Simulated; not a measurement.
System: Nb (sheet), 1 atom in the cell.

```cif
data_structure
_symmetry_space_group_name_H-M 'P 1'
_symmetry_Int_Tables_number 1
_cell_length_a 2.5587
_cell_length_b 2.5586
_cell_length_c 23.8000
_cell_angle_alpha 90.000
_cell_angle_beta 90.000
_cell_angle_gamma 90.000
_cell_volume 155.81
loop_
_atom_site_label
_atom_site_type_symbol
_atom_site_fract_x
_atom_site_fract_y
_atom_site_fract_z
_atom_site_occupancy
Nb1 Nb 0.00000 0.50000 0.29412 1
```

Level of theory: PBE, all-electron LAPW, no spin polarisation, no spin-orbit coupling, 10×10×1 k mesh in the self-consistent step, Fermi-Dirac smearing of 0.05 eV.

What will the band structure and density of states look like? The path is Γ–X–M–Γ–Z–R–A–Z.

A metal: bands cross the Fermi level along this path. The density of states is about 1.6 per eV and cell at the Fermi level (mean within 0.1 eV) and changes fast nearby: within 0.3 eV it runs from 0.78 to 1.8 per eV and cell. By projected weight, the states within 0.3 eV of the Fermi level are Nb d (85 %) and Nb s (14 %). The tallest peak in the window is at 0.6 eV; by projected weight it is Nb d almost alone.

The density of states comes from the program's own step for it, whose mesh and broadening can differ from those of the self-consistent step. Bands are joined in order of energy, so crossings between the computed points show as kinks or gaps.

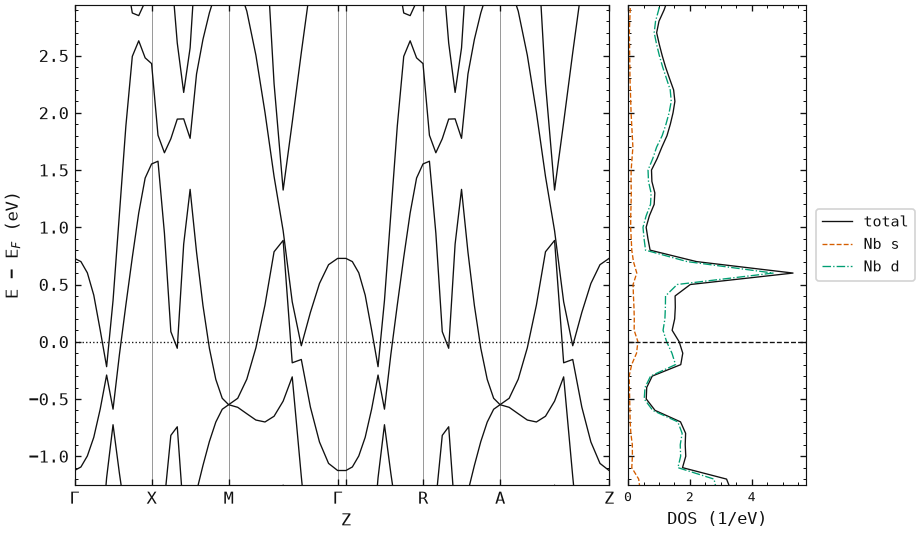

Band structure and density of states. Energies are counted from the Fermi level. The path runs straight from each named point to the next. The partial curves are projected on atomic shells.

Cost: the run behind this took 20 s of wall time on 2 threads of Arm Neoverse V2, with a peak memory of 0.47 GiB. The command was `dft run input.yaml --threads 2 --pin off --max-ram 8192MiB --backend cpu --events-out ev --progress --plain --runs-dir out`. The host was shared, and the program was a development build.
